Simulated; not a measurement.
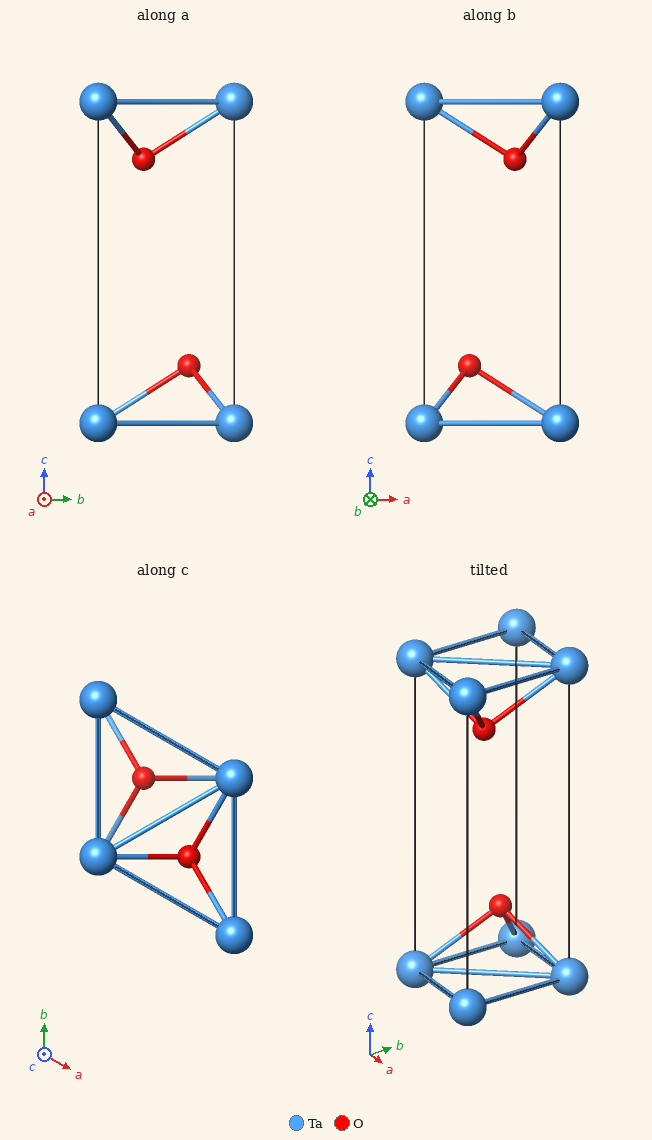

An orthographic ball-and-stick view of the structure, along the a axis, along the b axis, along the c axis and slightly off an axis. The edges of the conventional unit cell are marked.

Lattice parameters: a = 3.047 Å, b = 3.047 Å, c = 6.244 Å, α = 90.00°, β = 90.00°, γ = 120.00°. Put a along x and b in the xy plane.

Transcribe the picture into a POSCAR file, with free fractional coordinates to two decimals.

```
Ta O
1.0
     3.047    0.000    0.000
    -1.523    2.638    0.000
     0.000    0.000    6.244
Ta O
1 2
Direct
  0.00 0.00 0.00
  0.3333 0.6667 0.18
  0.6667 0.3333 0.82
```

The structure was taken from a structure type filled with these elements by a generator (whether the compound takes this form wasn't checked). It was relaxed at fixed volume with DFT PBE, scalar-relativistic, plane waves, PAW.

Cost: the PBE fixed-volume relaxation behind this (3 atoms in its input) took 50 s (wall time) on 2 threads of Arm Neoverse V2, with a peak memory of 0.44 GiB. The host was shared with other jobs. The program was a development build.
